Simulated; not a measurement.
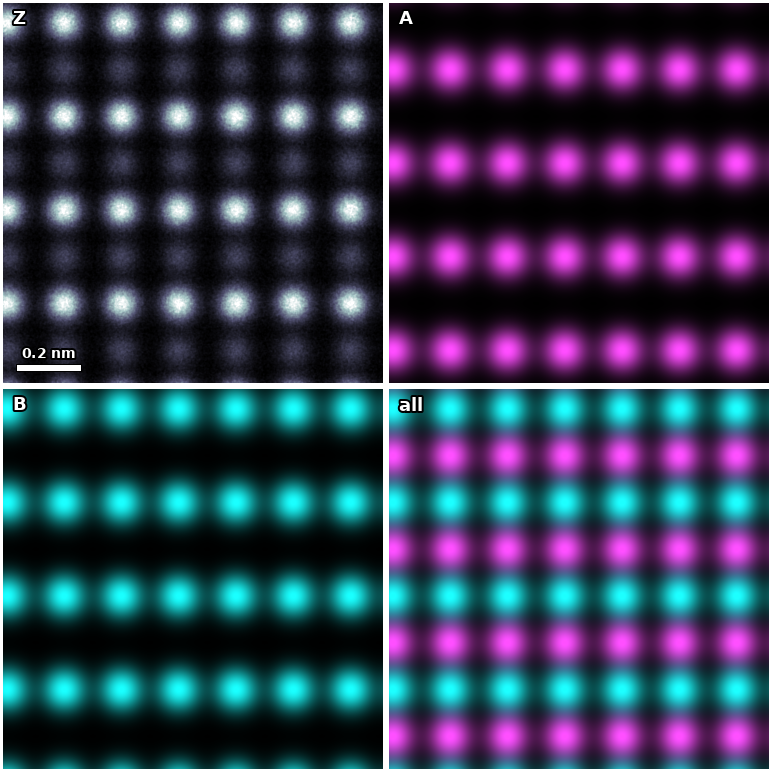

GaP (Fm-3m, No. 225) along [211]. Panel Z: The image is simulated as a sum over atoms of Z^1.7, blurred by a 0.84 Å probe (no channelling). The probe carries 15 % of its weight in a tail 2.5 times as wide. Shot noise was added. The other panels are simulated element maps (the number of atoms of one element along the beam, blurred by 1.1 Å; each on its own scale, no channelling); the last overlays them. Structure used: the geometry given to an electronic-structure calculation, possibly off equilibrium; the starting structure was generated, so it need not be a known form of this composition.

```xyz
8
Lattice="5.1171 0.0000 0.0000 0.0000 5.1171 0.0000 0.0000 0.0000 5.1171" Properties=species:S:1:pos:R:3 pbc="T T T"
Ga    0.0000    0.0000    0.0000
P     2.5585    0.0000    0.0000
Ga    0.0000    2.5585    2.5585
P     2.5585    2.5585    2.5585
Ga    2.5585    0.0000    2.5585
P     0.0000    0.0000    2.5585
Ga    2.5585    2.5585    0.0000
P     0.0000    2.5585    0.0000
```

Which element does each lettered map show?

A: P, B: Ga. The projected cell (1.81 × 2.95 Å, 90°) holds 2 columns: 1 of Ga and 1 of P. No column is shared by two of the mapped elements.

The HSE06 single point behind this (2 atoms in its input) took 11 s of wall time on 4 threads (processor not recorded). Command: `dft run input.yaml --threads 4 --pin off --max-ram 3686MiB --backend cpu --events-out ev --progress --plain --runs-dir out`. The program was a development build.
